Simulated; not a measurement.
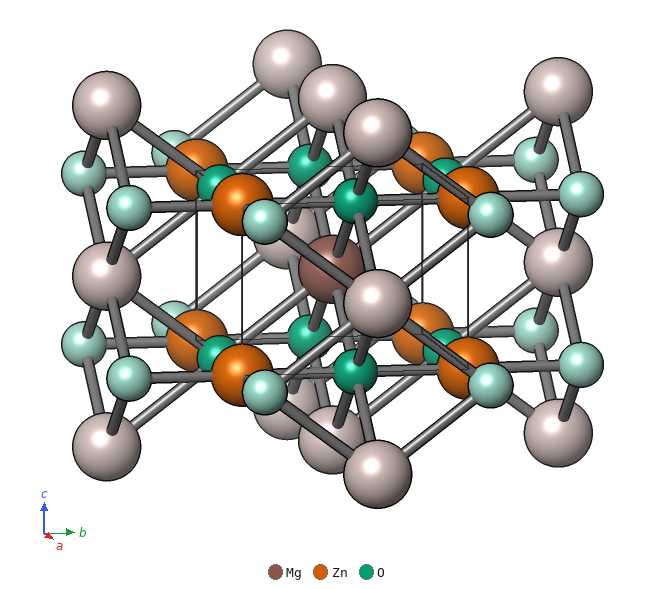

The image is a ball-and-stick drawing of a crystal, viewed slightly off an axis. The conventional unit cell is outlined; an atom on or near a face, edge or corner is repeated at each equivalent position. The bonded neighbours beyond the faces are included, in fainter colours. Cell: a = 3.89 Å, b = 3.89 Å, c = 2.92 Å, α = 90.00°, β = 90.00°, γ = 90.00°.

Its origin is a structure type filled with these elements by a generator (whether the compound takes this form wasn't checked). Earlier steps of the study may have refined or changed the cell and positions. The program was used for an electronic-structure calculation on it.

Describe the arrangement of the atoms.

The stoichiometry is MgZnO$_{2}$. The atoms follow space group P4/mmm (No. 123); the Bravais lattice is primitive tetragonal. Content of the cell: 1 Mg, 1 Zn, 2 O (Z = 1). About every Mg there are eight O in a cubic arrangement at about 2.4 Å. Zn is linked to four O in a square planar arrangement at about 1.9 Å. The neighbours of O are four Mg and two Zn in a distorted octahedral arrangement (about 2.4 Å to Mg, 1.9 Å to Zn). The bonds build a three-dimensional framework.

All computed values are from DFT PBE, scalar-relativistic, plane waves, PAW. Settings: a cutoff energy of 420 eV, a 12×12×16 mesh of k-points, Gaussian smearing of 0.1 eV, no spin polarisation.

What does the calculation say: metal or gapped?

A metal: bands cross the Fermi level.

Predict the Bader charges.

Mg +1.73 e; Zn +1.15 e; O -1.44 e.

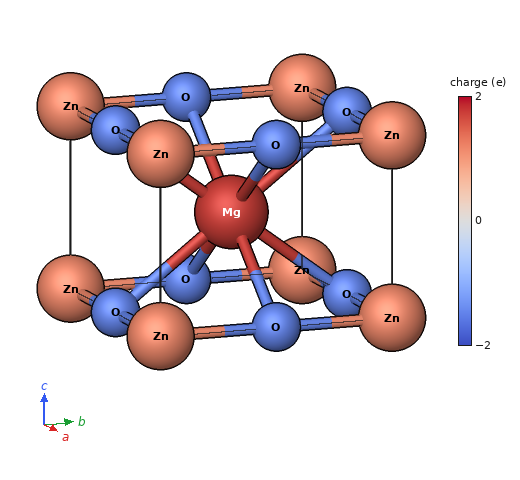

The atoms coloured by those charges. The run's cell of 4 atoms is drawn.

Can this geometry be taken as optimised?

Yes. All forces vanish to within 0.01 eV/Å. The pressure is 0.0 GPa, close to zero.

Time and hardware: the PBE single point behind this (4 atoms in its input) took 55 s on one thread of Arm Neoverse V2, with a peak memory of 0.54 GiB. The command was `dft run input.yaml --threads 1 --pin off --max-ram 2048MiB --backend cpu --events-out ev --progress --plain --runs-dir out`. The host was shared with other jobs. The program was a development build.
